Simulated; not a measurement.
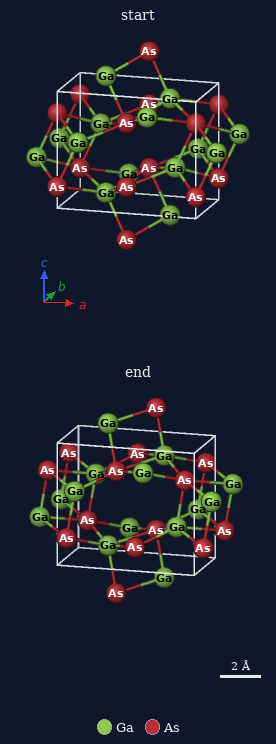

The structure of a crystal of GaAs (a generated structure, set up in Pnma) (coarse preliminary run) before (top) and after (bottom) a relaxation, at one scale.

A ball-and-stick model of the cell of the calculation, seen slightly off an axis.

The calculation used DFT PBE, scalar-relativistic, plane waves, PAW.

The input:
```yaml
crystal:
  lattice:
    - [7.35178642, 0.0, 0.0]
    - [0.0, 4.02061195, 0.0]
    - [0.0, 0.0, 6.11361527]
  atoms:
    - { symbol: Ga, position: [0.1898886, 0.75, 0.62008937] }
    - { symbol: Ga, position: [0.6898886, 0.75, 0.87991063] }
    - { symbol: Ga, position: [0.3101114, 0.25, 0.12008937] }
    - { symbol: Ga, position: [0.8101114, 0.25, 0.37991063] }
    - { symbol: As, position: [0.04083177, 0.75, 0.22893453] }
    - { symbol: As, position: [0.54083177, 0.75, 0.27106547] }
    - { symbol: As, position: [0.45916823, 0.25, 0.72893453] }
    - { symbol: As, position: [0.95916823, 0.25, 0.77106547] }
basis:
  ecutwfc: 420
kpoints:
  mp_grid: { grid: [4, 4, 4] }
hamiltonian:
  xc: pbe
scf:
  occupations: { method: gaussian, width: 0.1 }
  lower_state_search: "off"
output:
  forces: true
  stress: true
  eigenvalues: true
relax:
  adjacent_minimum: "off"
  f_tol: 0.04
  max_steps: 70
  cell: { stress_tol: 0.4 }
```

Command:
```bash
dft run input.yaml --threads 1 --pin off --max-ram 2560MiB --backend cpu --events-out ev --progress --plain --runs-dir out
```

**Summarise the run.**

The largest moves relative to the cell, 0.54 Å, are those of As5, As6, As7 and As8. As7 goes along [−2 0 1]. Largest moves by element: As 0.54 Å, Ga 0.28 Å. The drawn cell changes as follows: a 7.352 → 7.254 Å (−1.3 %), b 4.021 → 3.746 Å (−6.8 %), c 6.114 → 6.397 Å (+4.6 %); the volume changes by −3.8 %. Near-neighbour distances that change, for instance: Ga1–As7 2.899 → 2.594 Å, Ga1–As5 2.630 → 2.511 Å, Ga1–As8 2.788 → 2.776 Å. Among the angles between lasting bonds that change: Ga1–As7–Ga3 85.7° → 99.6°, As8–Ga1–As8 92.3° → 84.9°, Ga2–As7–Ga2 92.3° → 84.9°. The space group stays Pnma (No. 62). Over 5 accepted moves (6 points after the start) the energy falls by 130 meV per atom. Largest force component: 0.6 eV/Å at the start, 0.037 eV/Å at the end. Pressure: −5.32 GPa at the start and −0.09 GPa at the end. The SCF was repeated once at an unchanged geometry on a basis and grid sized afresh for the cell, which shifted the energy by 0.2 meV per atom at most.

Limits of the set-up: the k-point mesh may be coarse for a cell with partly filled bands.

Time and hardware: the PBE cell relaxation behind this (8 atoms in its input) took 3.4 min (wall time) on one thread of Arm Neoverse V2, with a peak memory of 0.57 GiB. The host was shared, so the time is rough. The program was a development build.
